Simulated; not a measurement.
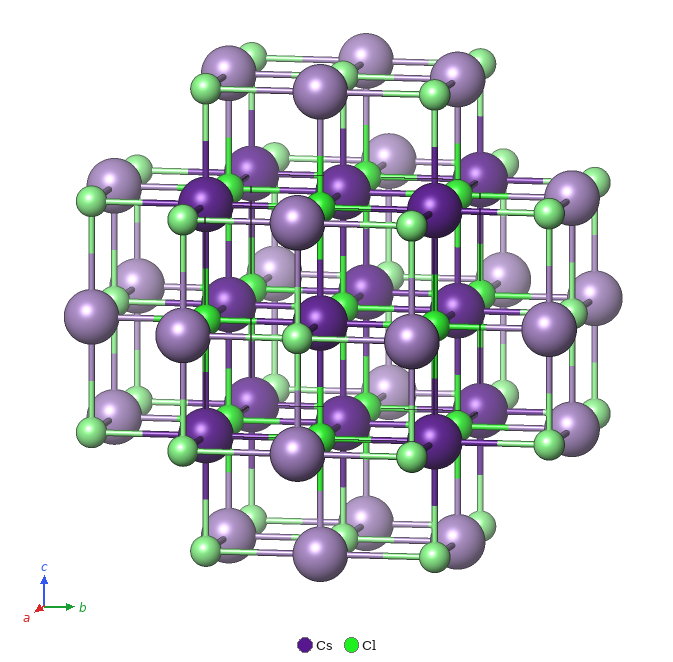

The structure above is drawn in ball-and-stick style and viewed slightly off an axis. The frame is the conventional unit cell; atoms at its boundary are shown with their periodic copies. Atoms just outside the outline that bond to atoms inside are added, in fainter colours.

CsCl, rock salt (NaCl type), space group Fm-3m (No. 225), a = 7.163 Å, b = 7.163 Å, c = 7.163 Å, α = 90.00°, β = 90.00°, γ = 90.00°. Origin of the cell: a structure type filled with these elements by a generator (whether the compound takes this form wasn't checked). The cell was then strained or its atoms displaced on purpose. A calculation with the program used it as input.

This one geometry was computed with an electronic-structure code (DFT, plane waves, PAW) at three levels of theory: HSE06, PBE and r2SCAN. It was relaxed with r2SCAN and then strained.

Question: How does the band gap change with the level of theory?

Answer: PBE: a gap of 4.74 eV, direct; r2SCAN: a gap of 5.31 eV, indirect, though the smallest direct gap is only 1 meV larger; HSE06: a gap of 5.98 eV, indirect, though the smallest direct gap is only 3 meV larger.

Question: Collect the results in a table.

Answer:
| level | cutoff (eV) | k-mesh of the run's cell | gap (eV) | pressure (GPa) |
| --- | --- | --- | --- | --- |
| HSE06 | 420 | 4×4×4 | 5.98 | -0.6 |
| PBE | 420 | 6×6×6 | 4.74 | -0.4 |
| r2SCAN | 500 | 6×6×6 | 5.31 | -0.8 |

Gaps are taken on the k-mesh, the band path or extra points of each run.

Wall times with 2 atoms in the input: PBE single point, 0.73 s; r2SCAN single point, 1.8 s; HSE06 single point, 20 s. They ran on 4 threads (processor not recorded). This isn't a like-for-like benchmark. The program was a development build.
